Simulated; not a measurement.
## Sc (charge +0.5): single-point calculation

System: Sc (P-6m2, 8 atoms in the cell, total charge +0.5).
Method: DFT, PBE, plane waves, PAW, no spin polarisation.

The structure was built on a prototype by a generator; it need not be a known phase. Some settings of this run were made unusual or wrong on purpose.

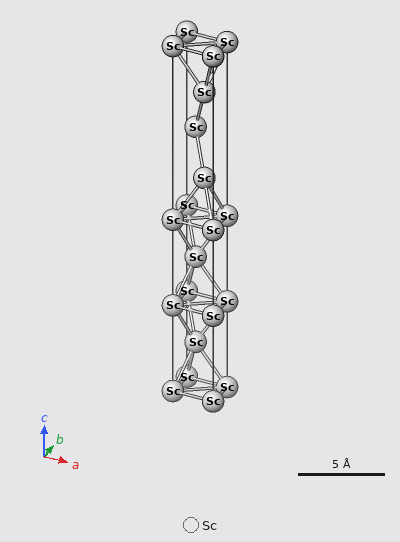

Fig. 1: The structure as given in the input (ball-and-stick view of the cell of the calculation, seen slightly off an axis). Near neighbours in the crystal (not all of them lie inside the picture): Sc has 12 Sc at 3.21 to 3.30 Å.

### Outcome

- outcome: converged
- space group (tolerance 0.01 Å): P-6m2 (187)
- electrons treated: 87.500
- free energy: −17090.9630 eV
- Fermi energy: 9.284 eV
- gap on the k-point mesh: none (metallic)
- pressure: 2.16 GPa
- largest force (length of the vector): 0.018 eV/Å
- hardware: 1 thread of Arm Neoverse V2, 24 GiB of memory available, shared host
- wall time: 57 s
- peak memory: 0.63 GiB

### What went wrong

This input holds a deliberate fault: a charge that the system can't hold (`total_charge`). So large a charge makes the cell unphysical, and its energy depends on the uniform background. The run converged all the same; its numbers are those of the faulty input and shouldn't be used.

### Input file
```yaml
crystal:
  lattice:
    - [3.295340067, 0.0, 0.0]
    - [-1.6476700335, 2.8538482121, 0.0]
    - [0.0, 0.0, 20.9676049119]
  atoms:
    - { symbol: Sc, position: [0.0, 0.0, 0.0017496874] }
    - { symbol: Sc, position: [0.3333333333, 0.6666666667, 0.126631074] }
    - { symbol: Sc, position: [0.0, 0.0, 0.25] }
    - { symbol: Sc, position: [0.3333333333, 0.6666666667, 0.373368926] }
    - { symbol: Sc, position: [0.0, 0.0, 0.4982503126] }
    - { symbol: Sc, position: [0.6666666667, 0.3333333333, 0.6256623702] }
    - { symbol: Sc, position: [0.3333333333, 0.6666666667, 0.75] }
    - { symbol: Sc, position: [0.6666666667, 0.3333333333, 0.8743376298] }
basis:
  ecutwfc: 420
kpoints:
  mp_grid: { grid: [15, 15, 2] }
hamiltonian:
  xc: pbe
scf:
  occupations: { method: gaussian, width: 0.1 }
  max_iter: 75
output:
  forces: true
  eigenvalues: true
  stress: true
total_charge: 0.5
```

Run as:
```bash
dft run input.yaml --threads 1 --pin off --max-ram 2560MiB --backend cpu --events-out ev --progress --plain --runs-dir out
```

### Log
```
Engine: dft, aarch64-unknown-linux-gnu
Pseudopotentials: kind: paw
Pseudopotential: Sc, paw, valence charge 11, recommended cutoff 420 eV (normal), Sc.paw
Functional definition: PBE
  parameter kappa = 0.804
  parameter beta = 0.06672455060314922
  exchange = pbe_x(kappa = kappa, mu = beta*pi^2/3)
  correlation = pbe_c(beta = beta)
Crystal: 8 atoms, lattice volume = 197.188 Å³
Basis set: ecut = 420 eV, 3935 PW (Γ), exchange–correlation on 48×48×288 points (8 copies of the dense FFT grid, shifted against one another)
Bands: 53, of which v1, the nominal top of the filled ones, is band 44 counted from 1 (43 counted from 0)
Symmetry: 12 space group operations
Space group: P-6m2 (ITA 187), of the structure as read, at distance tolerance 5.8e-5 Å
k-points: 54 of 450 (time reversal used)
Non-local potential: Sc, projectors of the file, l = 0: 3, l = 1: 2, l = 2: 3, l = 3: 1
PAW form: soft (Blöchl's): semilocal exchange-correlation on the pseudo side does not see the compensation charge
PAW one-centre angular grid: Sc, 590 points (default); XC on 64 Gauss nodes
Initial density: superposition of atomic densities (neutral atoms scaled as one to the charged cell's electrons: chi_scale 0, normalization atom), corrected by the library's trained network
Initial wavefunctions: pseudopotential atomic-orbital guess
Functional: x = pbe(κ = 0.804, μ = 0.2195149727645171), c = pbe(β = 0.06672455060314922)
SCF iter   1: F=—  HF=-17091.113600 eV  |F-HF|=—  |Δ(HF+E_count)|=         —  Δρ=1.40e-2  dr2=5.02e0  ethr=1.77e-3  ⟨swp⟩=6.9  Hψ=11906  notcnv=0
preconditioner: auto → Kerker (q_TF=auto, 2.383 Å⁻¹)  [metal: Δε(μ)=0.004 eV  Ē_g=1.973 eV  σ=0.100 eV  W_gap=0.02  n_scr=56 (ndim 8)  ℏωp=12.8 eV  f_vac=0.000  D(μ)=16.12/eV (n_scr^D=168)]
SCF iter   2: F=—  HF=-17090.982105 eV  |F-HF|=—  |Δ(HF+E_count)|=   1.31e-1  Δρ=4.91e-3  dr2=3.98e-1  ethr=1.77e-3  ⟨swp⟩=2.3  Hψ=3766  notcnv=0  defer=97
SCF iter   3: F=—  HF=-17090.963137 eV  |F-HF|=—  |Δ(HF+E_count)|=   1.90e-2  Δρ=1.20e-3  dr2=6.43e-3  ethr=4.55e-4  ⟨swp⟩=2.0  Hψ=3042  notcnv=0  defer=97
SCF iter   4: F=—  HF=-17090.963180 eV  |F-HF|=—  |Δ(HF+E_count)|=   4.31e-5  Δρ=3.76e-4  dr2=6.07e-3  ethr=7.35e-6  ⟨swp⟩=2.1  Hψ=3353  notcnv=0  defer=91
SCF iter   5: F=—  HF=-17090.963120 eV  |F-HF|=—  |Δ(HF+E_count)|=   5.97e-5  Δρ=1.46e-4  dr2=1.12e-3  ethr=6.94e-6  ⟨swp⟩=1.0  Hψ=2771  notcnv=0  defer=91
SCF iter   6: F=—  HF=-17090.963107 eV  |F-HF|=—  |Δ(HF+E_count)|=   1.35e-5  Δρ=4.25e-5  dr2=3.82e-5  ethr=1.28e-6  ⟨swp⟩=1.0  Hψ=2771  notcnv=0  defer=91
SCF iter   7: F=—  HF=-17090.962999 eV  |F-HF|=—  |Δ(HF+E_count)|=   1.08e-4  Δρ=1.65e-5  dr2=2.67e-6  ethr=4.37e-8  ⟨swp⟩=1.4  Hψ=2953  notcnv=0  defer=90
SCF iter   8: F=—  HF=-17090.962999 eV  |F-HF|=—  |Δ(HF+E_count)|=   1.22e-7  Δρ=3.99e-6  dr2=2.56e-7  ethr=3.05e-9  ⟨swp⟩=1.9  Hψ=3046  notcnv=0  defer=90
SCF iter   9: F=-17090.962999 eV  HF=-17090.962999 eV  |F-HF|=1.04e-9  |Δ(HF+E_count)|=   7.47e-9  Δρ=6.92e-7  dr2=1.67e-9  ethr=1.14e-10  ⟨swp⟩=12.4  Hψ=9796  notcnv=0
the search or the solves at the SCF's close seem to have found levels that the self-consistency loop had missed (the run counts 1). By its estimate they hold under 1e-12 electrons; where the run keeps them, the occupations were computed again with them
SCF 1 converged in 9 iterations: F = -17090.962999 eV  dr2 = 1.67e-9
  greatest PAW one-centre occupation: 0.998 electrons in one spin orbital (limit 2), on the Sc atom at site 6 (counted from 0), in its partial waves of l = 0
SCF converged after 9 iterations
Free energy (F): -17090.962999 eV
Harris-Foulkes:  -17090.962999 eV  (|F-HF|=1.04e-9)
Internal energy: -17090.877307 eV  (E = F + TS)
E sigma→0 (E₀):  -17090.920153 eV
Entropy (-TS):   -0.085691 eV (-10.711 meV/atom)
Fermi energy:    9.283578 eV
--- Per-component energies (eV) ---
  E_band       = -1353.896110
  E_kinetic    = 2075.427642
  E_local      = -6749.706179  (includes V_loc(G=0)·N_el)
  E_nonlocal   = 663.872972
  E_hartree    = 2303.752514
  E_xc         = -827.921124
  E_vxc        = -1024.275551  (∫ρ·V_xc dr)
  E_paw        = -7642.632230  (= ΣΔE_a)
  E_vpaw       = -926.720526  (= ΣTr[D̂ρ^β])
  E_aug_tail   = 0.000091  (compensation charges beyond the density's cutoff)
  E_ewald      = -6913.670994
  E_smearing   = -0.085691  (= −TS)
  E_closure    = 0.000000  (closes the sum)
  E_deformation_potential = 8.411936  (in the stress; not in F)
  Σ components = -17090.962999   (vs F -17090.962999, Δ=0.00e0)
--- Forces (eV/Å), atoms counted from 1 ---
  atom   1  Sc     0.00000000    -0.00000000    -0.01803005
  atom   2  Sc    -0.00000000     0.00000000     0.00020301
  atom   3  Sc    -0.00000000    -0.00000000     0.00000000
  atom   4  Sc    -0.00000000     0.00000000    -0.00020301
  atom   5  Sc     0.00000000    -0.00000000     0.01803005
  atom   6  Sc     0.00000000     0.00000000    -0.01834639
  atom   7  Sc     0.00000000    -0.00000000     0.00000000
  atom   8  Sc     0.00000000     0.00000000     0.01834639
  max |Σ_I F_I| component: 8.67e-17 eV/Å
--- Stress (GPa, compression-positive) ---
        2.106272      -0.000000       0.000000
        0.000000       2.106272       0.000000
        0.000000       0.000000       2.273339
  P = ⅓ Tr σ = 2.1620 GPa (21.620 kbar)
--- Band table (eV; the first three rows and the last of 54) ---
  k-point 0: bands = ["-40.1972", "-40.1959", "-40.1676", "-40.1621", "-40.1105", "-40.0939", "-40.0807", "-40.0558", "-18.9859", "-18.9404", "-18.9063", "-18.7804", "-18.7792", "-18.6750", "-18.6750", "-18.6739", "-18.6739", "-18.6508", "-18.6479", "-18.6479", "-18.6437", "-18.6437", "-18.6072", "-18.5862", "-18.5862", "-18.5702", "-18.5702", "-18.5561", "-18.5561", "-18.5457", "-18.5369", "-18.5369", "4.1841", "4.5803", "4.5951", "5.6808", "5.6815", "7.0021", "7.0271", "7.6323", "9.6973", "9.7247", "9.8485", "10.1674", "10.1741", "10.7089", "10.7641", "10.7641", "10.7711", "10.7711", "10.7933", "10.8197", "10.8197"]
  k-point 1: bands = ["-40.1971", "-40.1960", "-40.1675", "-40.1622", "-40.1104", "-40.0940", "-40.0807", "-40.0558", "-18.9769", "-18.9640", "-18.8587", "-18.8525", "-18.7178", "-18.6847", "-18.6749", "-18.6749", "-18.6740", "-18.6740", "-18.6478", "-18.6478", "-18.6437", "-18.6437", "-18.5927", "-18.5862", "-18.5862", "-18.5702", "-18.5702", "-18.5561", "-18.5561", "-18.5488", "-18.5369", "-18.5369", "4.2827", "4.2907", "5.0640", "5.0674", "6.3594", "6.3754", "7.4634", "7.4820", "9.6929", "9.7343", "9.9251", "9.9441", "10.4409", "10.4908", "10.7486", "10.7486", "10.7818", "10.7818", "10.8237", "10.8237", "10.8991"]
  k-point 2: bands = ["-40.1953", "-40.1941", "-40.1661", "-40.1608", "-40.1086", "-40.0925", "-40.0795", "-40.0547", "-18.9804", "-18.9370", "-18.9030", "-18.7830", "-18.7814", "-18.6852", "-18.6847", "-18.6785", "-18.6773", "-18.6642", "-18.6574", "-18.6506", "-18.6494", "-18.6461", "-18.6078", "-18.5969", "-18.5897", "-18.5797", "-18.5728", "-18.5663", "-18.5586", "-18.5467", "-18.5453", "-18.5389", "4.2820", "4.6745", "4.6894", "5.7666", "5.7673", "7.0851", "7.1080", "7.7179", "9.6365", "9.6507", "9.7818", "10.1163", "10.1187", "10.6250", "10.6411", "10.6842", "10.7194", "10.7340", "10.8229", "10.8310", "10.8441"]
  k-point 53: bands = ["-40.1467", "-40.1467", "-40.1298", "-40.1298", "-40.0576", "-40.0576", "-40.0481", "-40.0332", "-18.9073", "-18.8968", "-18.8940", "-18.8909", "-18.8871", "-18.8805", "-18.8644", "-18.8390", "-18.8270", "-18.8209", "-18.8022", "-18.7992", "-18.7978", "-18.7516", "-18.7489", "-18.7334", "-18.7140", "-18.6982", "-18.6959", "-18.6793", "-18.6570", "-18.6537", "-18.6158", "-18.6028", "8.6808", "8.6821", "8.6900", "8.6948", "8.7127", "8.7320", "8.8481", "8.8516", "8.8702", "8.8732", "8.8879", "8.9361", "8.9412", "9.0446", "9.0575", "9.0675", "9.6962", "9.7294", "9.7330", "9.8545", "9.9160"]
```
